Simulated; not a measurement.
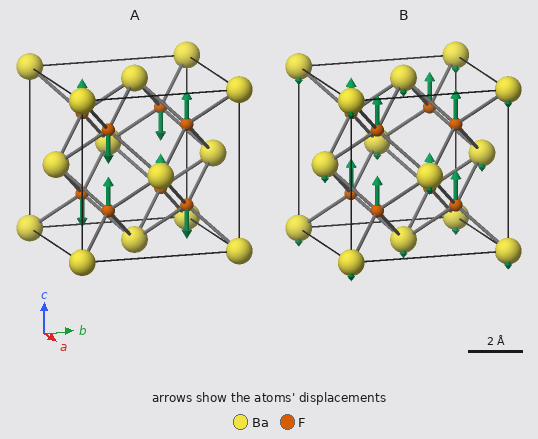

Modes of a crystal of BaF2 (a generated structure), space group Fm-3m (No. 225), at the zone centre (one member of each degenerate set). The green arrows are the displacements of the atoms (eigenvector over the root of the mass), of arbitrary overall length and sign. Style: ball-and-stick. Shown: the conventional cell (4 times the calculation's cell), slightly off an axis. Lengths and directions refer to the drawn axes.

All numbers below come from DFT PBE, scalar-relativistic, plane waves, PAW.

Frequencies are those without the non-analytic (LO–TO) term.

### Which are infrared-active and which Raman-active?

A is T₂g, Raman-active by symmetry (230 cm⁻¹). B is T₁u, infrared-active by symmetry (164 cm⁻¹). The crystal has a centre of inversion, so no mode is both.

Time and hardware: the PBE phonon run behind this took 47 s of wall time on one thread of Intel Xeon Platinum 8223CL (Skylake/Cascade Lake), with a peak memory of 0.56 GiB. The host was shared, so the time is rough. The program was a development build.
